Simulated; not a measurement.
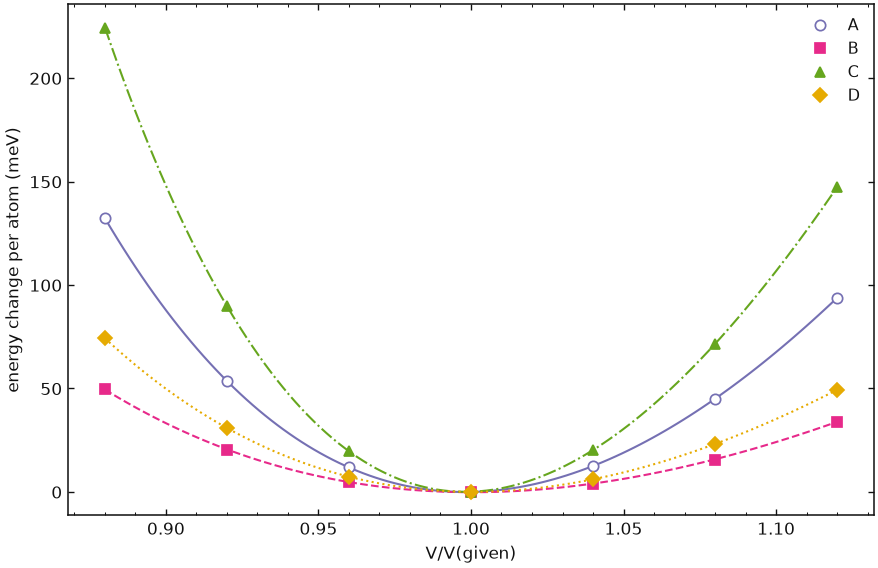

The plot gives the computed energy change per atom against V/V(given), with one curve for each element, for Ir, Mo, P and Sb (all in space group Fd-3m (No. 227)). The labels are replaced by letters.

Computed with an electronic-structure code: plane-wave DFT, scalar-relativistic PAW made under PBE with cores redone for the functional, no dispersion; the given relaxed cell is scaled uniformly, energy at zero smearing counts from the unscaled cell, pressure at the given Fermi-Dirac smearing is positive in compression. Level: PBE, no spin polarisation.

```json
{"setting": "wave cutoff", "value": "420 eV"}
{"setting": "smearing width", "value": "0.1 eV"}
```

> Which letter stands for which compound?

A: Mo; B: P; C: Ir; D: Sb.

Cost: 28 timed runs behind this (PBE equation of state) took 2.3 to 6.2 s of wall time each (median 3.9 s), on one thread of Intel Xeon Platinum 8259CL (Skylake/Cascade Lake). Shared hosts; development build.
